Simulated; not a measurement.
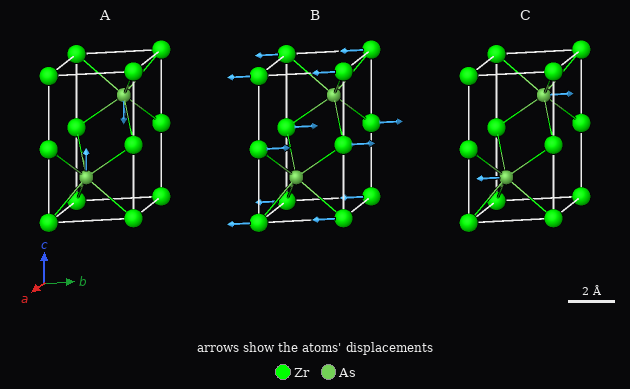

Three optical modes of a crystal of ZrAs (a generated structure) at the zone centre, in no order (one member of each degenerate set). The blue arrows are the displacements of the atoms (eigenvector over the root of the mass), of arbitrary overall length and sign. Style: ball-and-stick. Shown: the cell of the calculation, slightly off an axis.

Level of theory: DFT PBE, scalar-relativistic, plane waves, PAW. Settings: plane-wave cutoff 420 eV; k-point mesh 12 × 12 × 8; occupations fermi dirac; smearing width 0.15 eV; no spin polarisation.

The frequencies depend somewhat on the k-mesh and the smearing.

Q: Rank the modes by frequency, softest first.

A: B (149 cm⁻¹), C (175 cm⁻¹), A (213 cm⁻¹). B, E₂u: The As atoms stay at rest; all motion is along b; atoms of one kind move against one another, with no net shift of their sublattice. C, E₂g: The Zr atoms stay at rest; all motion is along b; atoms of one kind move against one another, with no net shift of their sublattice. A, B₁g: The Zr atoms stay at rest; all motion is along c; atoms of one kind move against one another, with no net shift of their sublattice. The crystal is metallic in this run.

Run time: the PBE phonon run behind this needed 7.6 min (wall time) on one thread of Intel Xeon 6975P-C (Granite Rapids), with a peak memory of 2.1 GiB. Launch command: `dft run input.yaml --threads 1 --pin off --max-ram 3072MiB --backend cpu --events-out ev --progress --plain --runs-dir out`. The host was shared, so the time is rough. The program was a development build.
